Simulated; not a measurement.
# Mending a single-point calculation on Co

System: Co (P6/mmm, 1 atom in the cell).
Method of run 1: DFT, PBE, all-electron datasets made for the crystal.

Text and figures count atoms from 1; the logs count them from 0 in places.

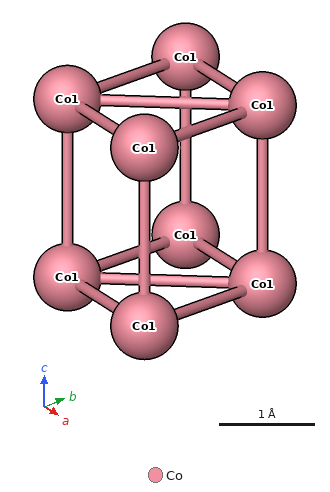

Figure 1. The structure (ball-and-stick view of the cell of the calculation, seen slightly off an axis; atoms are numbered from 1 in the order of the input). Near neighbours in the crystal (not all of them lie inside the picture): Co has 8 Co at 1.95 to 2.07 Å.

## Input file, run 1
```yaml
crystal:
  lattice:
    - [2.068102655, 0.0, 0.0]
    - [-1.0340513274, 1.7910294368, 0.0]
    - [0.0, 0.0, 1.9472497434]
  atoms:
    - { symbol: Co, position: [0.0, 0.0, 0.0], spin: 1.7 }
magnetization:
  spin_polarized: true
  initial_magnetization: 40
kpoints:
  mp_grid: { grid: [18, 18, 17] }
scf:
  occupations: { method: fermi_dirac, width: 0.1 }
  max_iter: 100
hamiltonian:
  xc: pbe
  pseudopotentials: { kind: all_electron, datasets: crystal }
output:
  forces: true
  stress: true
  eigenvalues: true
```

Launched with:
```bash
dft run input.yaml --threads 1 --pin off --max-ram 3072MiB --backend cpu --events-out ev --progress --plain --runs-dir out
```

Hardware: 1 thread of Arm Neoverse V1, 24 GiB of memory available, shared host.

## Output (run 1)
```
Error: inconsistent input (crystal.atoms[].spin, magnetization.initial_magnetization): Σ_i spin_i = 1.700000 μB but magnetization.initial_magnetization = 40.000000 μB (|Δ| = 3.83e1 > 1e-4); adjust per-atom `spin:`, `per_species`, or `initial_magnetization` to agree
```

Question: What should be changed in this input?

Answer: The input was spoiled on purpose: an impossible spin (`magnetization`). The system has too few electrons for this moment. The program refused the input: “inconsistent input (crystal.atoms[].spin, magnetization.initial_magnetization): Σ_i spin_i = 1.700000 μB but magnetization.initial_magnetization = 40.000000 μB (|Δ| = 3.83e1 > 1e-4); adjust per-atom `spin:`, `per_species`, or `initial_magnetization` to agree”

A run of the same system that converges differs from this input as follows (lines with − go, lines with + come):
```diff
-  initial_magnetization: 40
-  max_iter: 100
```

## Output, shortened to warnings, some set-up lines, iterations and results (run 2)
```
WARN: the starting moments were not kept: the SCF closed with an absolute magnetisation of 8.6e-7 μB, where they sum to 1.7 μB in size (1 site). That is at most 0.1 of that sum. Measured as dr2_m measures the in/out step, that magnetisation stands 1.5e-12 eV from none, at or under the dr2_threshold of 3.1e-8 eV: it is no larger than a step whose dr2_m would equal this threshold. The system may …
Basis set: ecut = 620 eV, 253 PW (Γ), exchange–correlation on 36×36×32 points (8 copies of the dense FFT grid, shifted against one another)
Symmetry: 24 space group operations
k-points: 333 of 5508
Initial density: read from a saved state, or passed on in memory by an earlier SCF of this step, an earlier step, the calling program or the single point that the run made first
[...]
SCF iter   1: F=—  HF=-37914.759069 eV  |F-HF|=—  |Δ(HF+E_count)|=         —  Δρ=4.34e-3 (↑4.34e-3 ↓4.34e-3)  dr2=4.46e-4  dr2_m=1.42e-13  M=-0.000 μB ∫|m|=0.000 μB  β_m=0.30 …
SCF iter   2: F=—  HF=-37914.759021 eV  |F-HF|=—  |Δ(HF+E_count)|=   4.78e-5  Δρ=3.52e-3 (↑3.52e-3 ↓3.52e-3)  dr2=6.74e-4  dr2_m=1.28e-13  M=-0.000 μB ∫|m|=0.000 μB  β_m=0.64 …
SCF iter   3: F=—  HF=-37914.760474 eV  |F-HF|=—  |Δ(HF+E_count)|=   1.45e-3  Δρ=4.53e-3 (↑4.53e-3 ↓4.53e-3)  dr2=3.21e-3  dr2_m=7.19e-14  M=-0.000 μB ∫|m|=0.000 μB  β_m=0.47 …
SCF iter   4: F=—  HF=-37914.759673 eV  |F-HF|=—  |Δ(HF+E_count)|=   8.00e-4  Δρ=2.03e-4 (↑2.03e-4 ↓2.03e-4)  dr2=6.71e-6  dr2_m=7.32e-14  M=-0.000 μB ∫|m|=0.000 μB  β_m=0.47 …
SCF iter   5: F=—  HF=-37914.759671 eV  |F-HF|=—  |Δ(HF+E_count)|=   2.15e-6  Δρ=9.69e-5 (↑9.69e-5 ↓9.69e-5)  dr2=1.43e-6  dr2_m=6.30e-14  M=-0.000 μB ∫|m|=0.000 μB  β_m=0.68 …
SCF iter   6: F=-37914.759670 eV  HF=-37914.759670 eV  |F-HF|=5.31e-10  |Δ(HF+E_count)|=   5.54e-7  Δρ=3.76e-6 (↑3.73e-6 ↓3.76e-6)  dr2=1.27e-9  dr2_m=4.53e-14  M=-0.000 μB …
SCF 1 converged in 6 iterations: F = -37914.759672 eV  dr2 = 1.27e-9
  Residual-converged pass: ⟨swp⟩=3.0  Hψ=18580  notcnv=0  max |occ|·‖R‖ = 3.7e-6 eV (tolerance 3.7e-6 eV)  dr2=1.28e-9  dr2_m=4.50e-14  dr2_onsite=3.52e-9  max |Δocc| = 1.4e-10
32 of the run's printed levels, from 53.83 eV on, may lie off, as they stand: their residual norms reach 0.50 eV (residual_norms_ev in the JSON report holds each one's)
WARN: the starting moments were not kept: the SCF closed with an absolute magnetisation of 8.6e-7 μB, where they sum to 1.7 μB in size (1 site). That is at most 0.1 of that sum. Measured as dr2_m measures the in/out step, that magnetisation stands 1.5e-12 eV from none, at or under the dr2_threshold …
SCF converged after 6 iterations
Magnetization: -0.0000 μB (8.5000 up, 8.5000 down)
Absolute magnetization: 0.0000 μB (∫|ρ↑−ρ↓|)
Spin contamination: -0.0094 ħ² per cell (⟨S²⟩ above its minimum at these occupations)
Per-site moments (μB) at R_I (Å): [(-8.256833727311228e-7, 0.8032405191525)]
Free energy (F): -37914.759672 eV
Harris-Foulkes:  -37914.759672 eV  (|F-HF|=5.31e-10)
Internal energy: -37914.715056 eV  (E = F + TS)
E sigma→0 (E₀):  -37914.737364 eV
Entropy (-TS):   -0.044616 eV (-44.616 meV/atom)
[...]
```

## The two runs side by side

```tsv
quantity	run 1	run 2
outcome	refused	converged
free energy per atom (eV)	–	−37914.7597
net moment of the cell (μB)	–	0.00
absolute moment of the cell (μB)	–	0.00
pressure (GPa)	–	255.65
volume per atom (Å³)	–	7.21
largest force (eV/Å)	–	0.000
SCF iterations	–	6
irreducible k-points	–	333
plane waves at Γ	–	253
```

Notes on run 2: Warnings of the run: some printed levels are not accurate; some starting moments were not kept. The cell is under a pressure of 256 GPa at this level, so it is not at its equilibrium volume.
